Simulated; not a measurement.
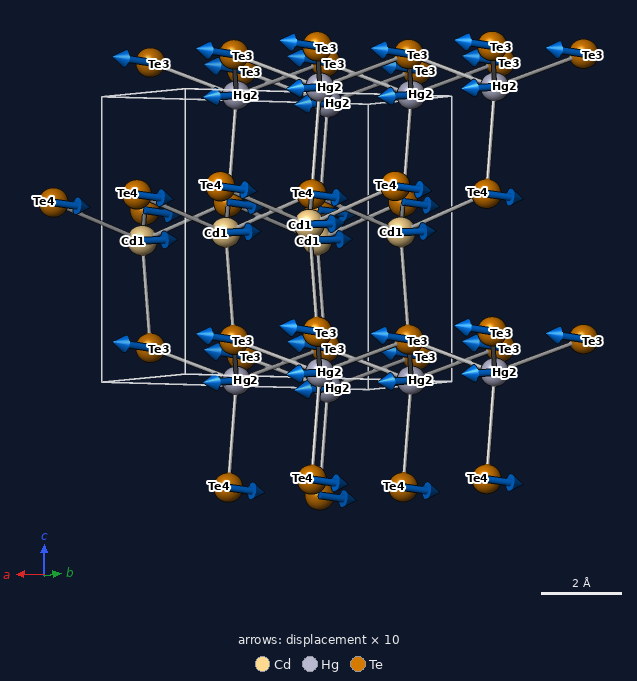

A relaxation of crystalline CdHgTe₂ (a generated structure, set up in Cm) (coarse preliminary run). The starting structure is drawn; blue arrows show the displacements (the part carried along by the change of the cell is left out), magnified 10 times.

A ball-and-stick model of the conventional cell (2 times the calculation's cell), repeated 1 × 2 × 1 with one cell outlined, seen from a free direction. Lengths and directions refer to the drawn axes.

All numbers below come from an electronic-structure code, DFT PBE, scalar-relativistic, plane waves, PAW. Set-up: plane-wave cutoff 420 eV; k-point mesh 4 × 4 × 4; occupations gaussian; smearing width 0.1 eV; no spin polarisation; cell and atoms relaxed; force threshold 0.04 eV/Å; at most 70 steps.

### What happened in the run?

The energy falls by 0.760 eV per cell of the calculation in 3 accepted moves (4 points after the start). The largest force component goes from 0.22 to 0.039 eV/Å. Pressure: 11.03 GPa at the start and 0.02 GPa at the end. The SCF was repeated once at an unchanged geometry on a basis and grid sized afresh for the cell, which shifted the energy by 5.2 meV per cell of the calculation at most. Te3 moves most relative to the cell: 0.11 Å roughly along +a. Largest moves by element: Te 0.11 Å, Cd 0.10 Å, Hg 0.10 Å. The volume changes by +22.3 %, with a 7.573 → 8.116 Å (+7.2 %), b 4.429 → 4.719 Å (+6.5 %), c 7.165 → 7.671 Å (+7.1 %). Among the contacts that change: Hg2–Te3 2.700 → 2.895 Å, Hg2–Te3 (another image) 2.681 → 2.867 Å, Hg2–Te4 2.699 → 2.883 Å, Cd1–Te4 2.681 → 2.864 Å. Bond angles that change, for instance: Cd1–Te3–Hg2 104.5° → 109.2°, Te3–Cd1–Te4 114.4° → 109.8°, Cd1–Te4–Hg2 104.5° → 108.3°. The space group stays Cm (No. 8). The run took 28 s on 1 thread of Intel(R) Xeon(R) 6975P-C (Granite Rapids), on a shared host, peak memory 0.52 GiB.
